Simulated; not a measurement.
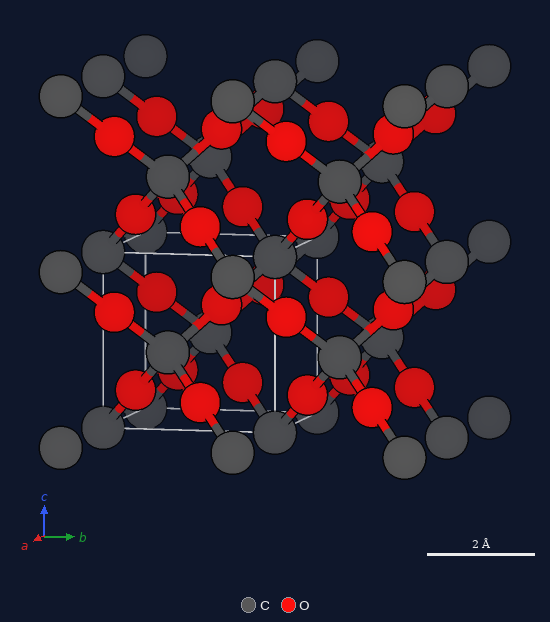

The structure as given in the input (ball-and-stick view of the cell of the calculation, repeated 2 × 2 × 2, seen slightly off an axis).

## Geometry relaxation, with input and output: CO2

The run: geometry relaxation of CO2 (Pn-3m, 6 atoms in the cell). Method and program: DFT PBE, scalar-relativistic, plane waves, PAW, no spin polarisation.

The structure was made by swapping elements on the sites of another compound; it need not be a known phase. It belongs to a series of runs on one base structure; here: anti-cuprite type (Pn-3m, No. 224).

What the program printed
```
Engine: dft, x86_64-unknown-linux-gnu
Pseudopotentials: kind: paw
Pseudopotential: C, paw, valence charge 4, recommended cutoff 420 eV (normal), C.paw
Pseudopotential: O, paw, valence charge 6, recommended cutoff 420 eV (normal), O.paw
Functional definition: PBE
  parameter kappa = 0.804
  parameter beta = 0.06672455060314922
  exchange = pbe_x(kappa = kappa, mu = beta*pi^2/3)
  correlation = pbe_c(beta = beta)
Crystal: 6 atoms, lattice volume = 36.269 Å³
Basis set: ecut = 420 eV, 739 PW (Γ), exchange–correlation on 48×48×48 points (8 copies of the dense FFT grid, shifted against one another)
Bands: 22, of which v1, the nominal top of the filled ones, is band 16 counted from 1 (15 counted from 0)
Symmetry: 48 space group operations
Space group: Pn-3m (ITA 224), of the structure as read, at distance tolerance 3.3e-5 Å
k-points: 35 of 512
Non-local potential: C, projectors of the file, l = 0: 2, l = 1: 2, l = 2: 1
Non-local potential: O, projectors of the file, l = 0: 2, l = 1: 2, l = 2: 1
PAW form: soft (Blöchl's): semilocal exchange-correlation on the pseudo side does not see the compensation charge
PAW one-centre angular grid: C, 110 points (default); XC on 64 Gauss nodes
PAW one-centre angular grid: O, 110 points (default); XC on 64 Gauss nodes
Initial density: superposition of atomic densities (neutral atoms: chi_scale 0, normalization atom), corrected by the library's trained network
Initial wavefunctions: pseudopotential atomic-orbital guess
Functional: x = pbe(κ = 0.804, μ = 0.2195149727645171), c = pbe(β = 0.06672455060314922)
SCF iter   1: F=—  HF=-2758.672211 eV  |F-HF|=—  |Δ(HF+E_count)|=         —  Δρ=2.83e-2  dr2=1.96e-1  ethr=1.77e-3  ⟨swp⟩=6.5  Hψ=3485  notcnv=0
preconditioner: auto → none  [insulator: Δε(μ)=1.564 eV  Ē_g=17.152 eV  σ=0.020 eV  W_gap=1.00  n_scr=6 (ndim 8)  ℏωp=34.9 eV  f_vac=0.000  D(μ)=0.00/eV (n_scr^D=0)  ε∞_Penn≈5.1]
SCF iter   2: F=—  HF=-2758.616416 eV  |F-HF|=—  |Δ(HF+E_count)|=   5.58e-2  Δρ=8.87e-3  dr2=1.39e-2  ethr=6.12e-4  ⟨swp⟩=2.0  Hψ=1190  notcnv=0  defer=70
SCF iter   3: F=—  HF=-2758.612376 eV  |F-HF|=—  |Δ(HF+E_count)|=   4.04e-3  Δρ=1.73e-3  dr2=2.80e-4  ethr=4.36e-5  ⟨swp⟩=2.0  Hψ=1258  notcnv=0  defer=70
SCF iter   4: F=—  HF=-2758.612463 eV  |F-HF|=—  |Δ(HF+E_count)|=   8.69e-5  Δρ=2.33e-4  dr2=9.41e-6  ethr=8.76e-7  ⟨swp⟩=2.7  Hψ=1250  notcnv=0  defer=70
SCF iter   5: F=—  HF=-2758.612272 eV  |F-HF|=—  |Δ(HF+E_count)|=   1.91e-4  Δρ=2.23e-5  dr2=1.24e-7  ethr=2.94e-8  ⟨swp⟩=2.5  Hψ=1259  notcnv=0  defer=70
SCF iter   6: F=-2758.612272 eV  HF=-2758.612272 eV  |F-HF|=4.70e-10  |Δ(HF+E_count)|=   1.26e-8  Δρ=1.64e-6  dr2=3.86e-10  ethr=3.13e-10  ⟨swp⟩=12.3  Hψ=5084  notcnv=0
SCF 1 converged in 6 iterations: F = -2758.612272 eV  dr2 = 3.86e-10
  greatest PAW one-centre occupation: 0.839 electrons in one spin orbital (limit 2), on the O atom at site 5 (counted from 0), in its partial waves of l = 0
relax step   1: F+E_penalty+E_count = -2758.61227211 eV  Δ(F+E_penalty+E_count) = +0.000e0 eV  max|allowed force component| = 9.252e-18 eV/Å  Δτ_max = 0.0000 Å  P = +0.102 GPa  Ω = 36.269 Å³  (6 SCF iters, dr2 threshold 1.00e-7 eV, accepted)
Crystal: 6 atoms, lattice volume = 36.275 Å³
Initial density: handed on by an earlier stage of this run
Initial wavefunctions: those handed on with the density
iter 1 solved again at ethr=1.82e-9 eV; its pass at ethr=3.10e-3 eV (dr2=5.82e-7 eV) is discarded
SCF iter   1: F=—  HF=-2758.612412 eV  |F-HF|=—  |Δ(HF+E_count)|=         —  Δρ=4.57e-5  dr2=5.13e-7  ethr=1.82e-9  ⟨swp⟩=1.4  Hψ=3980  notcnv=0
preconditioner: auto → none  [insulator: Δε(μ)=1.231 eV  Ē_g=16.983 eV  σ=0.020 eV  W_gap=1.00  n_scr=6 (ndim 8)  ℏωp=34.9 eV  f_vac=0.000  D(μ)=0.00/eV (n_scr^D=0)  ε∞_Penn≈5.2]
SCF iter   2: F=—  HF=-2758.612218 eV  |F-HF|=—  |Δ(HF+E_count)|=   1.94e-4  Δρ=1.39e-5  dr2=4.99e-8  ethr=1.60e-9  ⟨swp⟩=2.7  Hψ=1277  notcnv=0
iter 3 did not close the SCF: its close was put off for the readings that it lacked (scf_convergence_deferred on its scf_iter line)
SCF iter   3: F=-2758.612218 eV  HF=-2758.612218 eV  |F-HF|=8.00e-10  |Δ(HF+E_count)|=   3.17e-9  Δρ=3.16e-6  dr2=1.12e-9  ethr=1.56e-10  ⟨swp⟩=2.1  Hψ=1278  notcnv=0
iter 4 did not close the SCF: its close was put off for the readings that it lacked (scf_convergence_deferred on its scf_iter line)
SCF iter   4: F=-2758.612218 eV  HF=-2758.612218 eV  |F-HF|=1.64e-11  |Δ(HF+E_count)|=  9.21e-10  Δρ=4.52e-7  dr2=5.26e-11  ethr=3.49e-12  ⟨swp⟩=2.3  Hψ=1213  notcnv=0
iter 5 did not close the SCF: its close was put off for the readings that it lacked (scf_convergence_deferred on its scf_iter line)
SCF iter   5: F=-2758.612218 eV  HF=-2758.612218 eV  |F-HF|=9.09e-13  |Δ(HF+E_count)|=  5.91e-12  Δρ=5.35e-8  dr2=3.11e-13  ethr=1.00e-12  ⟨swp⟩=1.0  Hψ=770  notcnv=0
SCF iter   6: F=-2758.612218 eV  HF=-2758.612218 eV  |F-HF|=4.55e-13  |Δ(HF+E_count)|=  2.27e-12  Δρ=1.88e-8  dr2=5.71e-14  ethr=1.00e-12  ⟨swp⟩=4.0  Hψ=3100  notcnv=0
SCF 2 converged in 6 iterations: F = -2758.612218 eV  dr2 = 5.71e-14
relax step   2: F+E_penalty+E_count = -2758.61221833 eV  Δ(F+E_penalty+E_count) = +5.378e-5 eV  max|allowed force component| = 1.388e-17 eV/Å  Δτ_max = 0.0000 Å  P = +0.041 GPa  Ω = 36.275 Å³  energy of the carried Pulay correction = -5.649e-5 eV  (6 SCF iters, accepted)
Initial wavefunctions: pseudopotential atomic-orbital guess (no wavefunctions were taken with the density)
iter 1 solved again at ethr=3.08e-8 eV; its pass at ethr=3.10e-3 eV (dr2=9.86e-6 eV) is discarded
SCF iter   1: F=—  HF=-2758.612412 eV  |F-HF|=—  |Δ(HF+E_count)|=         —  Δρ=2.49e-6  dr2=8.11e-10  ethr=3.08e-8  ⟨swp⟩=3.3  Hψ=5741  notcnv=0
eigensolver tolerance schedule: the retry pair's looser diagonalisation over-reported the residual by 12154.70 of it (diagonalisation noise at 0.14 of the residual, at the tolerance the schedule requests for it); recorded, not acted on — ethr = c·dr2/N_el stays at c = 1.0e-1
SCF iter   2: F=—  HF=-2758.612218 eV  |F-HF|=—  |Δ(HF+E_count)|=   1.93e-4  Δρ=1.60e-6  dr2=4.24e-10  ethr=2.54e-12  ⟨swp⟩=3.6  Hψ=1969  notcnv=0
SCF iter   3: F=—  HF=-2758.612218 eV  |F-HF|=—  |Δ(HF+E_count)|=  7.05e-11  Δρ=9.45e-7  dr2=1.34e-10  ethr=1.33e-12  ⟨swp⟩=2.0  Hψ=1190  notcnv=0
iter 4 did not close the SCF: its close was put off for the readings that it lacked (scf_convergence_deferred on its scf_iter line)
SCF iter   4: F=-2758.612218 eV  HF=-2758.612218 eV  |F-HF|=4.00e-11  |Δ(HF+E_count)|=  6.46e-11  Δρ=5.20e-7  dr2=3.50e-11  ethr=1.00e-12  ⟨swp⟩=1.0  Hψ=770  notcnv=0
iter 5 did not close the SCF: its close was put off for the readings that it lacked (scf_convergence_deferred on its scf_iter line)
SCF iter   5: F=-2758.612218 eV  HF=-2758.612218 eV  |F-HF|=2.64e-11  |Δ(HF+E_count)|=  1.77e-11  Δρ=4.39e-7  dr2=2.56e-11  ethr=1.00e-12  ⟨swp⟩=1.0  Hψ=770  notcnv=0
iter 6 did not close the SCF: its close was put off for the readings that it lacked (scf_convergence_deferred on its scf_iter line)
SCF iter   6: F=-2758.612218 eV  HF=-2758.612218 eV  |F-HF|=2.23e-11  |Δ(HF+E_count)|=  6.37e-12  Δρ=3.95e-7  dr2=2.04e-11  ethr=1.00e-12  ⟨swp⟩=1.0  Hψ=770  notcnv=0
iter 7 did not close the SCF: its close was put off for the readings that it lacked (scf_convergence_deferred on its scf_iter line)
SCF iter   7: F=-2758.612218 eV  HF=-2758.612218 eV  |F-HF|=6.82e-12  |Δ(HF+E_count)|=  2.00e-11  Δρ=2.65e-7  dr2=9.78e-12  ethr=1.00e-12  ⟨swp⟩=1.0  Hψ=770  notcnv=0
SCF iter   8: F=-2758.612218 eV  HF=-2758.612218 eV  |F-HF|=4.55e-13  |Δ(HF+E_count)|=  1.09e-11  Δρ=9.35e-8  dr2=1.16e-12  ethr=1.00e-12  ⟨swp⟩=4.0  Hψ=3150  notcnv=0
SCF 3 converged in 8 iterations: F = -2758.612218 eV  dr2 = 1.16e-12
  greatest PAW one-centre occupation: 0.839 electrons in one spin orbital (limit 2), on the O atom at site 3 (counted from 0), in its partial waves of l = 0
relax step   3: F+E_penalty+E_count = -2758.61221833 eV  Δ(F+E_penalty+E_count) = +9.095e-13 eV  max|allowed force component| = 1.696e-17 eV/Å  Δτ_max = 0.0000 Å  P = +0.044 GPa  Ω = 36.275 Å³  stress off target by 4.37e-2 GPa  SCF on the basis re-selected at this cell (its energy is not comparable with the rows above)  (8 SCF iters)
```

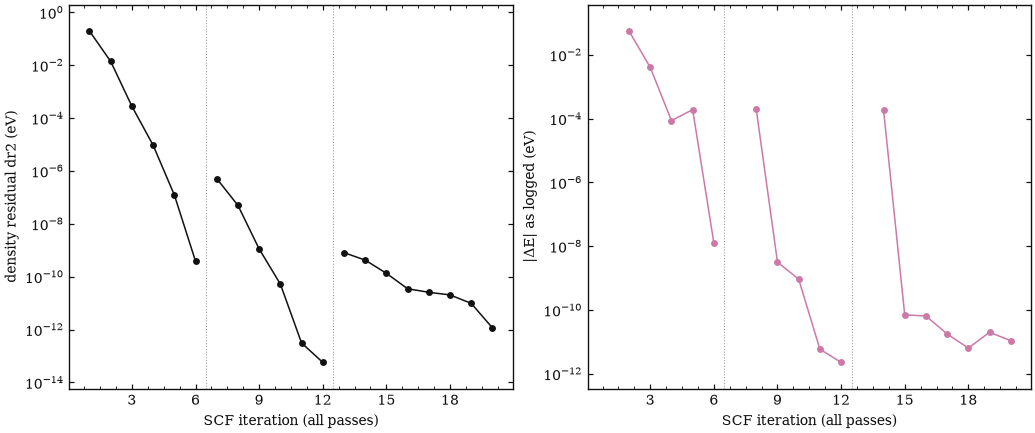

Convergence of the self-consistent field: density residual dr2 and size of the energy change against the SCF iteration. The dotted lines part the SCF passes of the relaxation: geometry steps, rejected trials and re-solves on a re-selected basis. The passes take 6, 6 and 8 iterations.

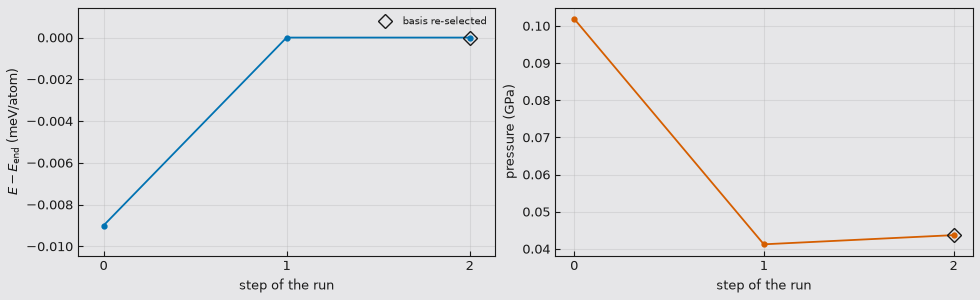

Progress of the relaxation, step by step (the first geometry is step 0 here and step 1 in the log). Over 1 geometry step the energy rises by next to nothing (0.0 meV per atom). All forces vanish by symmetry, so only the cell relaxes. The pressure goes from 0.10 to 0.04 GPa. The atoms keep their places (all moves are under 0.005 Å). The cell stays as it was. The space group stays Pn-3m (No. 224). A last SCF at the same geometry on a re-selected plane-wave basis shifts the energy by next to nothing (0.0 meV per atom).

```
basis re-selected at this cell: Δ(F+E_penalty+E_count) = +9.095e-13 eV, ΔP = +0.002 GPa vs the last step (what re-selecting the basis moved, of the pressure what is left beyond the Pulay correction that the steps carried, after the strain that the cell walked since its last selection, with what the two solves' SCF thresholds leave and, on support functions, any second-order correction that the steps lacked; it is no measure of the basis error at this ecutwfc). This SCF's stress stands 4.37e-2 GPa from its target on what of the cell is left free (relax.cell.stress_tol is 5.00e-2 GPa) and its largest allowed force component is 1.70e-17 eV/Å (relax.f_tol is 1.00e-2 eV/Å): within both
SCF converged after 8 iterations
Free energy (F): -2758.612218 eV
Harris-Foulkes:  -2758.612218 eV  (|F-HF|=4.55e-13)
Internal energy: -2758.612218 eV  (E = F + TS)
E sigma→0 (E₀):  -2758.612218 eV
Fermi energy:    11.201920 eV
--- Per-component energies (eV) ---
  E_band       = 27.931847
  E_kinetic    = 879.840039
  E_local      = -1167.864065  (includes V_loc(G=0)·N_el)
  E_nonlocal   = 244.945605
  E_hartree    = 358.419300
  E_xc         = -383.928073
  E_vxc        = -487.032979  (∫ρ·V_xc dr)
  E_paw        = -833.357177  (= ΣΔE_a)
  E_vpaw       = -158.806190  (= ΣTr[D̂ρ^β])
  E_aug_tail   = 0.010801  (compensation charges beyond the density's cutoff)
  E_ewald      = -1856.678649
  E_smearing   = -0.000000  (= −TS)
  E_closure    = 0.000000  (closes the sum)
  Σ components = -2758.612218   (vs F -2758.612218, Δ=0.00e0)
--- Forces (eV/Å), atoms counted from 1 ---
  atom   1  C      0.00000000     0.00000000    -0.00000000
  atom   2  C      0.00000000    -0.00000000    -0.00000000
  atom   3  O      0.00000000     0.00000000    -0.00000000
  atom   4  O      0.00000000    -0.00000000     0.00000000
  atom   5  O      0.00000000    -0.00000000    -0.00000000
  atom   6  O      0.00000000     0.00000000     0.00000000
  max |Σ_I F_I| component: 1.85e-17 eV/Å
--- Stress (GPa, compression-positive) ---
        0.043704       0.000000       0.000000
       -0.000000       0.043704       0.000000
       -0.000000       0.000000       0.043704
  P = ⅓ Tr σ = 0.0437 GPa (0.437 kbar)
--- Band table (eV; the first three rows and the last of 35) ---
  k-point 0: bands = ["-14.7597", "-8.7114", "-8.7114", "-8.7114", "-6.4102", "0.5175", "0.5175", "0.5175", "3.8778", "3.8778", "8.8883", "8.8883", "8.8883", "10.3747", "10.3747", "10.3747", "11.8173", "13.5761", "13.5761", "13.5761", "24.5461", "24.7619"]
  k-point 1: bands = ["-14.6227", "-9.3099", "-8.6860", "-8.6860", "-5.8719", "0.2215", "0.4842", "0.4842", "4.0197", "4.1185", "8.6152", "8.6967", "8.6967", "9.9698", "10.1199", "10.1199", "12.2412", "13.7347", "14.2265", "14.2265", "24.0962", "24.0962"]
  k-point 2: bands = ["-14.2163", "-10.4321", "-8.6232", "-8.6232", "-4.8824", "-0.5528", "0.3967", "0.3967", "4.4373", "4.7841", "7.8966", "8.3769", "8.3769", "9.0984", "9.6080", "9.6080", "13.0983", "14.1275", "15.6821", "15.6821", "22.8822", "22.8822"]
  k-point 34: bands = ["-12.0059", "-9.6318", "-9.6318", "-9.6318", "-7.1423", "-1.4449", "-1.4449", "-1.4449", "6.3021", "6.3021", "6.3021", "10.0663", "10.0663", "10.5862", "10.5862", "10.5862", "12.8118", "15.1094", "15.1094", "15.1094", "24.0329", "24.0329"]
--- Relaxed structure (2 steps of the walk, 2 accepted, 1 SCFs on fresh bases) ---
  F+E_penalty+E_count = -2758.61221833 eV   max|allowed force component| = 1.696e-17 eV/Å   (the final SCF, on the basis selected at the relaxed cell)
  cell:  # Å, volume = 36.2754 Å³
    - [3.310325784722837, 0.0, 0.0]
    - [0.0, 3.310325784722837, 0.0]
    - [0.0, 0.0, 3.310325784722837]
  atoms:
    - { symbol: C, position: [-2.0959914241900483e-36, 6.692020812173045e-37, -4.419259026906728e-38] }
    - { symbol: C, position: [0.5, 0.5, 0.5] }
    - { symbol: O, position: [0.25, 0.25, 0.25] }
    - { symbol: O, position: [0.25, 0.7499999999999999, 0.7499999999999999] }
    - { symbol: O, position: [0.7499999999999999, 0.7499999999999999, 0.25] }
    - { symbol: O, position: [0.7499999999999999, 0.25, 0.7499999999999999] }
```

Trajectory as extended XYZ (Å, eV, eV/Å), 3 frames, from step=1 to step=3
```
6
Lattice="3.3101 0.0000 0.0000 0.0000 3.3101 0.0000 0.0000 0.0000 3.3101" Properties=species:S:1:pos:R:3:forces:R:3 step=1 energy=-2758.61227 pressure_GPa=0.10
C     0.0000    0.0000    0.0000    0.0000   0.0000   0.0000
C     1.6551    1.6551    1.6551    0.0000   0.0000   0.0000
O     0.8275    0.8275    0.8275    0.0000   0.0000   0.0000
O     0.8275    2.4826    2.4826    0.0000   0.0000   0.0000
O     2.4826    2.4826    0.8275    0.0000   0.0000   0.0000
O     2.4826    0.8275    2.4826    0.0000   0.0000   0.0000
6
Lattice="3.3103 0.0000 0.0000 0.0000 3.3103 0.0000 0.0000 0.0000 3.3103" Properties=species:S:1:pos:R:3:forces:R:3 step=2 energy=-2758.61222 pressure_GPa=0.04
C     0.0000    0.0000    0.0000    0.0000   0.0000   0.0000
C     1.6552    1.6552    1.6552    0.0000   0.0000   0.0000
O     0.8276    0.8276    0.8276    0.0000   0.0000   0.0000
O     0.8276    2.4827    2.4827    0.0000   0.0000   0.0000
O     2.4827    2.4827    0.8276    0.0000   0.0000   0.0000
O     2.4827    0.8276    2.4827    0.0000   0.0000   0.0000
6
Lattice="3.3103 0.0000 0.0000 0.0000 3.3103 0.0000 0.0000 0.0000 3.3103" Properties=species:S:1:pos:R:3:forces:R:3 step=3 energy=-2758.61222 pressure_GPa=0.04
C     0.0000    0.0000    0.0000    0.0000   0.0000   0.0000
C     1.6552    1.6552    1.6552    0.0000   0.0000   0.0000
O     0.8276    0.8276    0.8276    0.0000   0.0000   0.0000
O     0.8276    2.4827    2.4827    0.0000   0.0000   0.0000
O     2.4827    2.4827    0.8276    0.0000   0.0000   0.0000
O     2.4827    0.8276    2.4827    0.0000   0.0000   0.0000
```

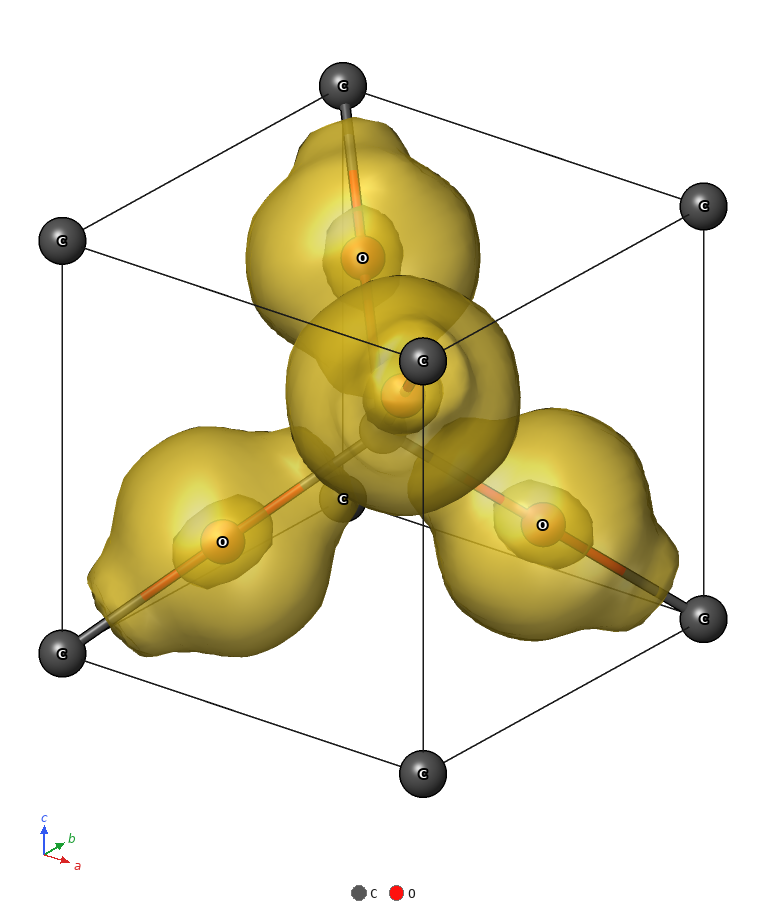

Isosurface of the electron localisation function at 0.6 (yellow), seen at an oblique angle. Only the valence region is drawn (cores and ρ < 0.01 e/Å³ removed). Sticks mark near contacts. The outline is the cell set on symmetry axes. Along the contacts the grid gives the following. C–O (1.43 Å): the ELF peaks at about 0.80 between the atoms, which marks a polar covalent bond. In a PAW calculation such maps are meaningful between the atoms, not at the nuclei.

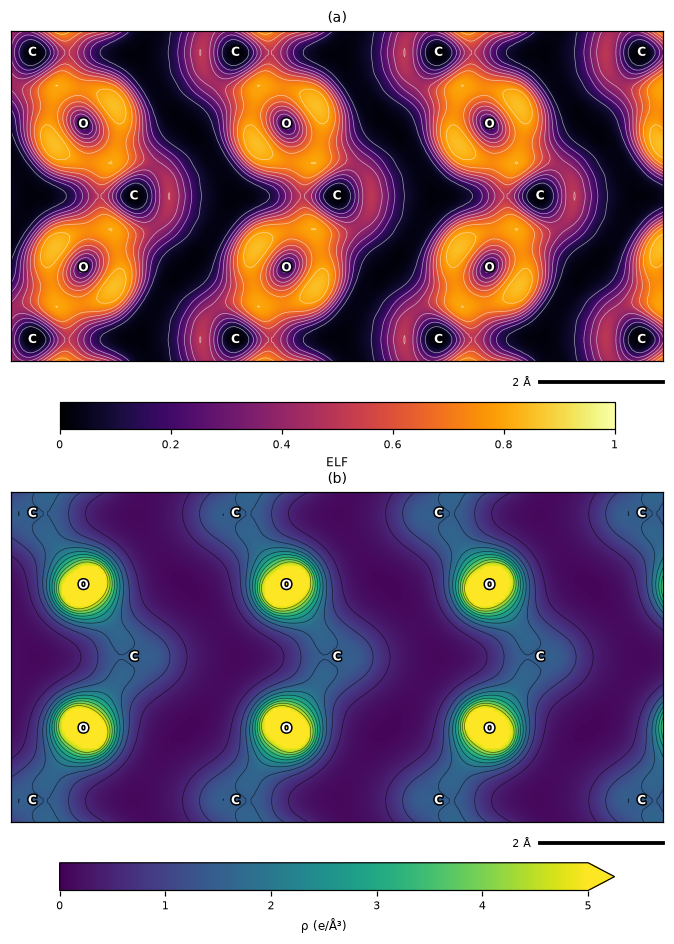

(a) ELF; (b) valence electron density on the (011) plane of the conventional cell. The section cuts through C and O sites. Away from the nuclei the density in this plane falls to 0.09 e/Å³ at its lowest.

This output came from the following input.

Input
```yaml
crystal:
  lattice:
    - [3.3101418257, 0.0, 0.0]
    - [0.0, 3.3101418257, 0.0]
    - [0.0, 0.0, 3.3101418257]
  atoms:
    - { symbol: C, position: [0.0, 0.0, 0.0] }
    - { symbol: C, position: [0.5, 0.5, 0.5] }
    - { symbol: O, position: [0.25, 0.25, 0.25] }
    - { symbol: O, position: [0.25, 0.75, 0.75] }
    - { symbol: O, position: [0.75, 0.75, 0.25] }
    - { symbol: O, position: [0.75, 0.25, 0.75] }
basis:
  ecutwfc: 420
kpoints:
  mp_grid: { grid: [8, 8, 8] }
hamiltonian:
  xc: pbe
scf:
  occupations: { method: gaussian, width: 0.02 }
output:
  forces: true
  stress: true
  eigenvalues: true
  write_density: true
  write_potential: true
  elf: true
  volumetric_format: npy
relax:
  adjacent_minimum: "off"
  f_tol: 0.01
  max_steps: 80
  cell: { stress_tol: 0.05 }
```

Launched with:
```bash
dft run input.yaml --threads 1 --pin off --max-ram 2560MiB --backend cpu --events-out ev --progress --plain --runs-dir out
```

Summary

```tsv
quantity	value
outcome	converged
space group (tolerance 0.01 Å)	Pn-3m (224)
electrons treated	32
free energy	−2758.6122 eV
Fermi energy	11.202 eV
gap on the k-point mesh	1.23 eV
pressure	0.04 GPa
final volume	36.28 Å³
largest force (length of the vector) at the end	under 0.001 eV/Å
final cell	a = 3.310 Å, b = 3.310 Å, c = 3.310 Å, α = 90.00°, β = 90.00°, γ = 90.00°
hardware	1 thread of Intel Xeon (Granite Rapids), 192 GiB of memory available, shared host
wall time	3.2 s
peak memory	0.37 GiB
```
